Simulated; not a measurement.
System: YHg, space group Pm-3m (No. 221) (cell built by us, not taken from a database).

Starting cell:
```
CELL_PARAMETERS angstrom
3.66587 0.00000 0.00000
0.00000 3.66587 0.00000
0.00000 0.00000 3.66587
ATOMIC_POSITIONS crystal
Y 0.00000 0.00000 0.00000
Hg 0.50000 0.50000 0.50000
```

Method: plane-wave density functional theory, PAW datasets, Methfessel-Paxton smearing 0.2 eV: resistivity and Hall coefficient from the Boltzmann equation with scattering by harmonic phonons alone, displaced supercell. Level: PBEsol, no spin polarisation.

PAW set soft_2; wave cutoff 420 eV; k mesh 10×10×10; supercell (2, 2, 2); fine mesh 20×20×20.

What does the calculation give for the resistivity xx against temperature? The temperature takes the values 50, 100, 200, 300, 500 K.

The resistivity xx rises from 5.4 μΩ·cm at temperature 50 K to 74.3 μΩ·cm at 500 K. The transport lambda xx is 0.769. The transport lambda zz is 0.769. The plasma energy xx is 4.39 eV. The plasma energy zz is 4.39 eV.

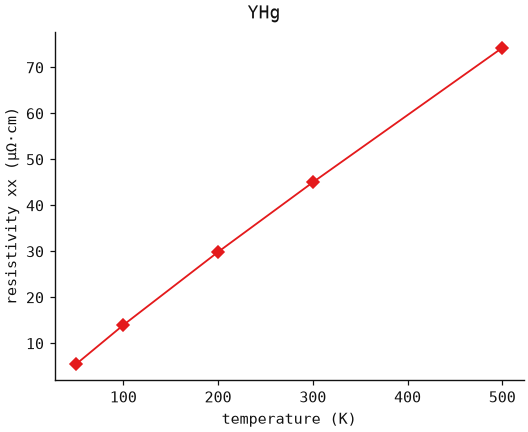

Limits of the calculation: no spin-orbit coupling, which matters for these elements; not converged in the fine mesh; small supercell, couplings not converged in it.

Timing: the PBEsol phonon run behind this took 25 s of wall time on 8 threads of Intel Xeon 6975P-C (Granite Rapids), with a peak memory of 2.9 GiB. Launch command: `dft run input.yaml --threads 8 --pin off --max-ram 15360MiB --backend cpu --events-out ev --progress --plain --runs-dir out`. The host was shared with other jobs. The program was a development build.
